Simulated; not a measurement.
## Band-structure calculation of NaH

System: NaH (I4/mmm, 2 atoms in the cell).
Method: DFT, r2SCAN, plane waves, PAW, no spin polarisation.

The structure was built on a prototype by a generator. The geometry comes from this level: r2SCAN (a point of a series of strains). It belongs to a series of runs on one base structure; here: epitaxial_xy strain +3.0%.

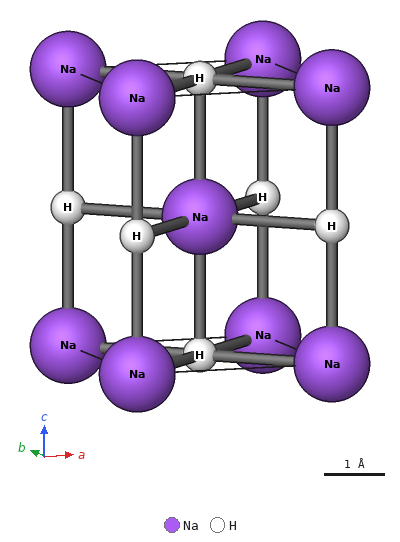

Fig. 1: The structure as given in the input (ball-and-stick view of the cell 2 times as large as that of the calculation, set on its symmetry axes, seen slightly off an axis). An atom can appear more than once, as a periodic image.

**Input file**
```yaml
crystal:
  lattice:
    - [0.0, 2.4694376559, 2.3615496029]
    - [2.4694376559, 0.0, 2.3615496029]
    - [2.4694376559, 2.4694376559, 0.0]
  atoms:
    - { symbol: Na, position: [0.0, 0.0, 0.0] }
    - { symbol: H, position: [0.5, 0.5, 0.5] }
kpoints:
  mp_grid: { grid: [10, 10, 10] }
  band_path:
    path:
      - [0.0, 0.0, 0.0]
      - [0.5, 0.0, 0.5]
      - [0.625, 0.25, 0.625]
      - [0.375, 0.375, 0.75]
      - [0.5, 0.5, 0.5]
      - [0.5, 0.25, 0.75]
      - [0.307292, -0.5, -0.192708]
      - [0.0, 0.0, 0.5]
    npoints: 1
hamiltonian:
  xc: r2scan
scf:
  occupations: { method: fixed }
  n_extra_bands: 4
output:
  forces: true
  stress: true
  eigenvalues: true
  write_density: true
  write_potential: true
  elf: true
  volumetric_format: npy
```

Launched with:
```bash
dft run input.yaml --threads 4 --pin off --max-ram 4608MiB --backend cpu --events-out ev --progress --plain --runs-dir out
```

**Log**
```
scf.n_extra_bands = 4 over 5 filled bands (N_el = 10.0): the run solves 9 bands
Engine: dft, aarch64-unknown-linux-gnu
Pseudopotentials: kind: paw
Pseudopotential: Na, paw, valence charge 9, recommended cutoff 500 eV (meta_gga), Na.paw
Pseudopotential: H, paw, valence charge 1, recommended cutoff 500 eV (meta_gga), H.paw
Functional definition: r2SCAN
  parameter k0 = 0.174
  parameter k1 = 0.065
  parameter a1 = 4.9479
  exchange = r2scan_x(k0 = k0, k1 = k1, a1 = a1)
  correlation = r2scan_c
Crystal: 2 atoms, lattice volume = 28.802 Å³
Basis set: ecut = 500 eV, 733 PW (Γ), exchange–correlation on 100×100×108 points (64 copies of the dense FFT grid, shifted against one another)
Bands: 9, of which v1, the nominal top of the filled ones, is band 5 counted from 1 (4 counted from 0)
Symmetry: 16 space group operations
Space group: I4/mmm (ITA 139), of the structure as read, at distance tolerance 3.1e-5 Å
k-points: 102 of 1000
Non-local potential: Na, projectors of the file, l = 0: 3, l = 1: 2, l = 2: 1
Non-local potential: H, projectors of the file, l = 0: 2, l = 1: 1
PAW form: soft (Blöchl's): semilocal exchange-correlation on the pseudo side does not see the compensation charge
PAW frozen core: Na, regenerated for the run's functional (the file was generated under x = pbe(κ = 0.804, μ = 0.2195149727645171), c = pbe(β = 0.06672455060314922))
PAW one-centre angular grid: Na, 302 points (default); XC on 339 of its mesh's 2595 points in the sphere
PAW one-centre angular grid: H, 302 points (default); XC on 160 Gauss nodes
Initial density: superposition of atomic densities (neutral atoms: chi_scale 0, normalization atom), corrected by the library's trained network
Initial wavefunctions: pseudopotential atomic-orbital guess
Functional: x = r2scan, c = r2scan; τ floored in thin density (d = 2e-4 eV/Å³)
SCF iter   1: F=—  HF=-1505.129215 eV  |F-HF|=—  |Δ(HF+E_count)|=         —  Δρ=7.71e-3  dr2=8.24e-3  dr2_τ=7.51e-4  ethr=1.77e-3  ⟨swp⟩=4.2  Hψ=5127  notcnv=0  defer=179
preconditioner: auto → none  [insulator: Δε(μ)=4.239 eV  Ē_g=11.725 eV  n_scr=8 (ndim 8)  ℏωp=9.8 eV  f_vac=0.000  ε∞_Penn≈1.7]
SCF iter   2: F=—  HF=-1505.128294 eV  |F-HF|=—  |Δ(HF+E_count)|=   9.21e-4  Δρ=1.68e-3  dr2=6.23e-4  dr2_τ=1.89e-4  ethr=8.24e-5  ⟨swp⟩=2.0  Hψ=2463  notcnv=0  defer=183
SCF iter   3: F=—  HF=-1505.128533 eV  |F-HF|=—  |Δ(HF+E_count)|=   2.39e-4  Δρ=4.39e-4  dr2=2.46e-5  dr2_τ=5.49e-6  ethr=6.23e-6  ⟨swp⟩=3.0  Hψ=1635  notcnv=0  defer=201
SCF iter   4: F=—  HF=-1505.128580 eV  |F-HF|=—  |Δ(HF+E_count)|=   4.67e-5  Δρ=1.29e-4  dr2=1.42e-6  dr2_τ=4.59e-7  ethr=2.46e-7  ⟨swp⟩=2.0  Hψ=1630  notcnv=0  defer=160
iter 5 did not close the SCF: its close was put off for the readings that it lacked (scf_convergence_deferred on its scf_iter line)
SCF iter   5: F=-1505.128583 eV  HF=-1505.128583 eV  |F-HF|=4.42e-9  |Δ(HF+E_count)|=   3.50e-6  Δρ=7.20e-6  dr2=8.74e-9  dr2_τ=4.19e-10  ethr=1.42e-8  ⟨swp⟩=2.0  Hψ=1428  notcnv=0  defer=201
SCF iter   6: F=-1505.128583 eV  HF=-1505.128583 eV  |F-HF|=9.75e-11  |Δ(HF+E_count)|=   2.39e-9  Δρ=5.96e-7  dr2=7.45e-11  dr2_τ=3.38e-12  ethr=8.74e-11  ⟨swp⟩=6.3  Hψ=5612  notcnv=0
SCF 1 converged in 6 iterations: F = -1505.128583 eV  dr2 = 7.45e-11
  greatest PAW one-centre occupation: 1.000 electrons in one spin orbital (limit 2), on the Na atom at site 0 (counted from 0), in its partial waves of l = 0
```

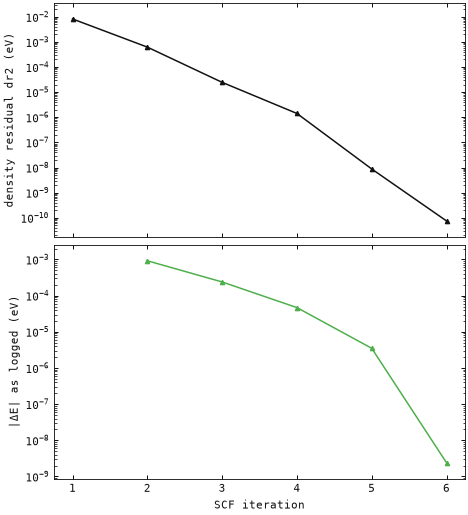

Fig. 2: Convergence of the self-consistent field: density residual dr2 and size of the energy change against the SCF iteration. The residual falls at every step.

```
NSCF: frozen V_eff on 8 k-points
SCF converged after 6 iterations
Free energy (F): -1505.128583 eV
Harris-Foulkes:  -1505.128583 eV  (|F-HF|=9.75e-11)
Internal energy: -1505.128583 eV  (E = F + TS)
E sigma→0 (E₀):  -1505.128583 eV
Fermi energy:    0.435562 eV
--- Per-component energies (eV) ---
  E_band       = -240.323033
  E_kinetic    = 134.185282
  E_local      = -1338.658801  (includes V_loc(G=0)·N_el)
  E_nonlocal   = 117.327986
  E_hartree    = 481.295186
  E_xc         = -45.878634
  E_vxc        = -67.692429  (∫ρ·V_xc dr)
  E_paw        = -268.171465  (= ΣΔE_a)
  E_vpaw       = -53.411365  (= ΣTr[D̂ρ^β])
  E_aug_tail   = -0.000408  (compensation charges beyond the density's cutoff)
  E_vtau       = 5.336192  (kinetic-family band-sum trace: ∫τ·v_τ [+ j·A + Jᵃ·Aᵃ] dr)
  E_ewald      = -585.201463
  E_core_change = -0.026267  (= ΣΔE_core)
  E_smearing   = -0.000000  (= −TS)
  E_closure    = 0.000000  (closes the sum)
  Σ components = -1505.128583   (vs F -1505.128583, Δ=0.00e0)
--- Forces (eV/Å), atoms counted from 1 ---
  atom   1  Na    -0.00000000     0.00000000    -0.00000000
  atom   2  H      0.00000000     0.00000000     0.00000000
  max |Σ_I F_I| component: 7.40e-31 eV/Å
--- Stress (GPa, compression-positive) ---
       -1.389274       0.000000       0.000000
        0.000000      -1.389274       0.000000
        0.000000       0.000000       0.035599
  P = ⅓ Tr σ = -0.9143 GPa (-9.143 kbar)
--- Band table (eV; the first three rows and the last of 102) ---
  k-point 0: bands = ["-52.0655", "-22.4493", "-22.4493", "-22.4330", "-3.1178", "11.5973", "16.7698", "16.7698", "16.9846"]
  k-point 1: bands = ["-52.0650", "-22.4553", "-22.4505", "-22.4358", "-2.9468", "10.9757", "14.6287", "15.9730", "16.2301"]
  k-point 2: bands = ["-52.0636", "-22.4742", "-22.4536", "-22.4397", "-2.4512", "9.2494", "13.1174", "15.1280", "15.5340"]
  k-point 101: bands = ["-52.0575", "-22.5071", "-22.4815", "-22.4815", "0.3789", "5.9018", "10.8548", "11.2642", "11.2642"]
```

**File v_z.tsv**
```
# z_ang	v_es[eV]	v_tot[eV]
# format = dft-planar-average/11
# xc	r2scan
# density_cutoff_ev	2000
# datasets	Na=:simpson_from_first_knot:soft:shift=0	H=:simpson_from_first_knot:soft
# lattice	0.000000000	2.469437656	2.361549603
# lattice	2.469437656	0.000000000	2.361549603
# lattice	2.469437656	2.469437656	0.000000000
# sites	2
# site	11	0.000000000	0.000000000	0.000000000
# site	1	2.469437656	2.469437656	2.361549603
0.000000	-4.589660e0	-1.264186e1
0.129345	-4.263133e0	-1.234221e1
0.258690	-3.345185e0	-1.146237e1
0.388035	-1.994623e0	-9.998484e0
0.517380	-4.636204e-1	-8.159857e0
0.646724	9.796469e-1	-6.413112e0
0.776069	2.122127e0	-5.016643e0
0.905414	2.910885e0	-3.996916e0
1.034759	3.405533e0	-3.484217e0
1.164104	3.710494e0	-3.416546e0
1.293449	3.719424e0	-3.677442e0
1.422794	3.410936e0	-4.192008e0
1.552139	3.022134e0	-4.756203e0
1.681484	2.725231e0	-5.164570e0
1.810829	2.725231e0	-5.164570e0
1.940173	3.022134e0	-4.756203e0
2.069518	3.410936e0	-4.192008e0
2.198863	3.719424e0	-3.677442e0
2.328208	3.710494e0	-3.416546e0
2.457553	3.405533e0	-3.484217e0
2.586898	2.910885e0	-3.996916e0
2.716243	2.122127e0	-5.016643e0
2.845588	9.796469e-1	-6.413112e0
2.974933	-4.636204e-1	-8.159857e0
3.104278	-1.994623e0	-9.998484e0
3.233622	-3.345185e0	-1.146237e1
3.362967	-4.263133e0	-1.234221e1
```

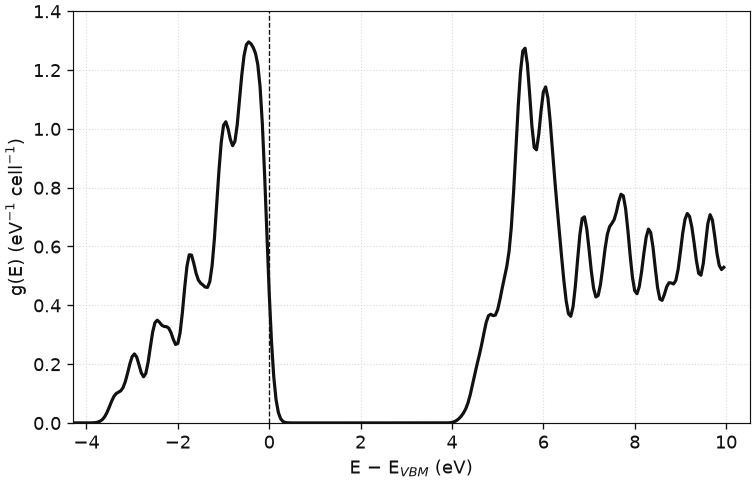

Fig. 3: Density of states (the curve is built from the levels of the k mesh with Gaussians 0.3 eV wide, which also blur the band edges), with energies from the valence-band top. There is a gap of 4.29 eV on the k-point mesh. Small ripples come from the finite k-point mesh.

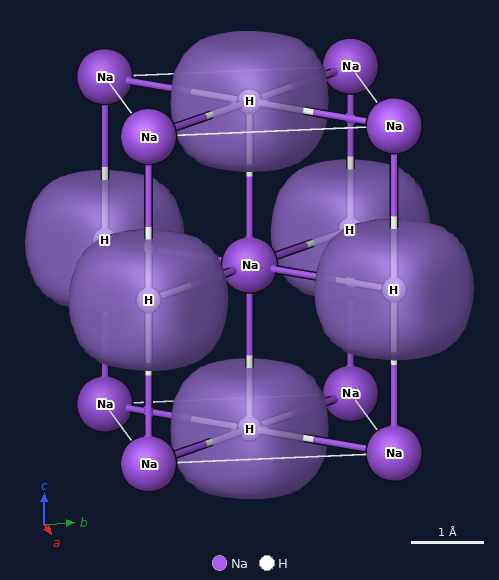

Fig. 4: Isosurface of the electron localisation function at 0.85 (purple), seen slightly off an axis. Only the valence region is drawn (cores and ρ < 0.01 e/Å³ removed). Sticks mark near contacts. The outline is the cell set on symmetry axes. Values along some short contacts: Na–H (2.36 Å): the ELF climbs to about 1 towards the hydrogen, as it does in any bond to H. Na–H (2.47 Å): the ELF climbs to about 1 towards the hydrogen. In a PAW calculation such maps are meaningful between the atoms, not at the nuclei.

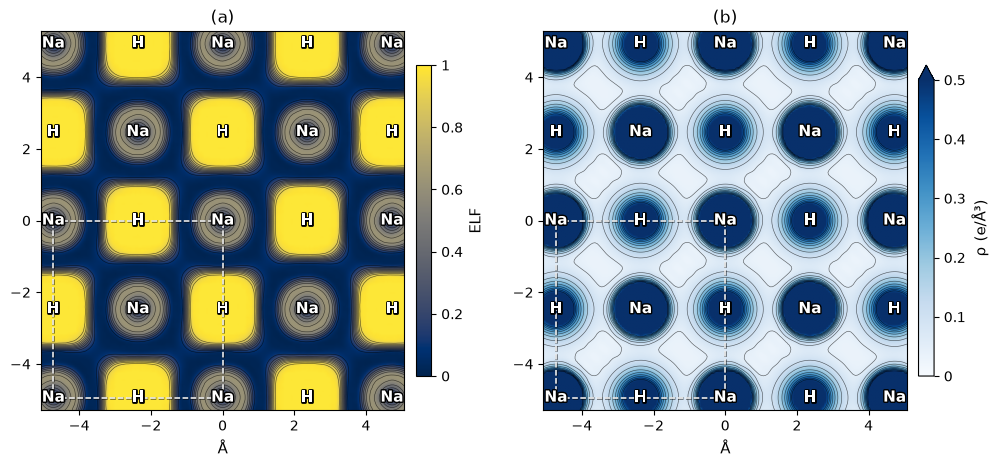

Fig. 5: (a) electron localisation function; (b) valence charge density (pseudo) on the (11̄0) plane of the conventional cell. Na–H (2.36 Å): ρ is about 0.09 e/Å³ halfway; the ELF climbs to about 1 towards the hydrogen. Na–H (2.47 Å): ρ at the midpoint is about 0.07 e/Å³; the ELF climbs to about 1 towards the hydrogen. Away from the nuclei the density in this plane falls to 0.03 e/Å³ at its lowest. The strong features right at Na lie inside the PAW spheres (semicore, d or f shells) and say nothing about bonding.

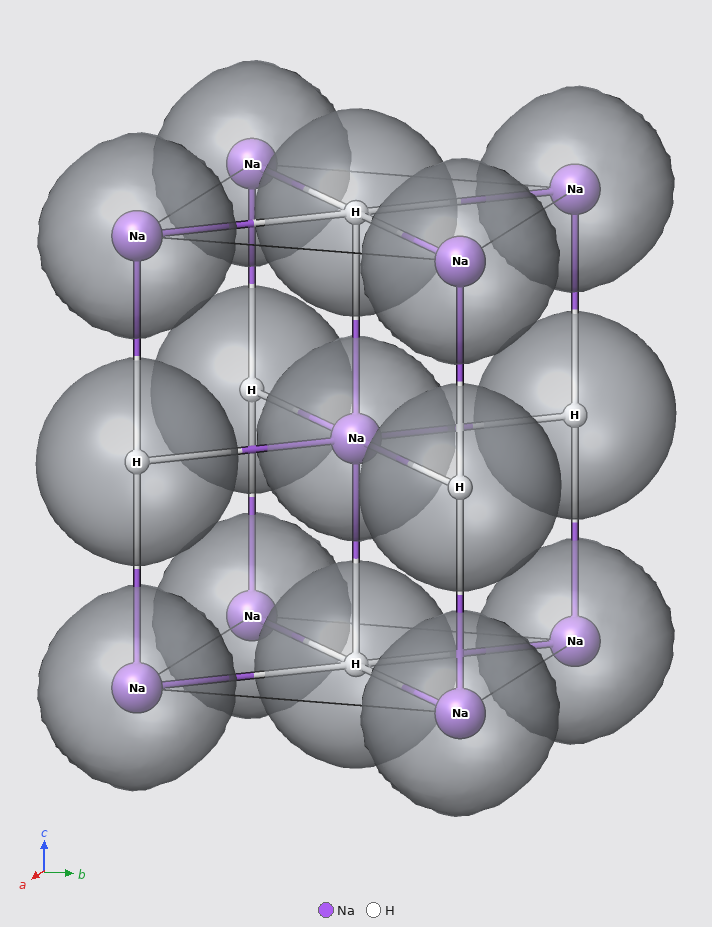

Fig. 6: Isosurface of the valence electron density at 0.1 e/Å³ (grey), seen slightly off an axis. Sticks mark near contacts. The outline is the cell set on symmetry axes. At this value the density breaks into separate islands; it holds about 90 % of the electrons treated as valence (semicore included). It is pinched off along the Na–H (2.36 Å) and Na–H (2.47 Å) contacts. On the grid the lowest density along these lines, outside the cores, is 0.08 e/Å³ (Na–H, 2.36 Å) and 0.07 e/Å³ (Na–H, 2.47 Å).

**Results in brief**

```tsv
quantity	value
outcome	converged
space group (tolerance 0.01 Å)	I4/mmm (139)
electrons treated	10
free energy	−1505.1286 eV
Fermi energy	0.436 eV
gap on the k-point mesh	4.29 eV
pressure	−0.91 GPa
largest force (length of the vector)	under 0.001 eV/Å
hardware	4 threads of Arm Neoverse V1, 24 GiB of memory available, shared host
wall time	1.7 s (CPU time 5.9 s)
peak memory	0.37 GiB
```
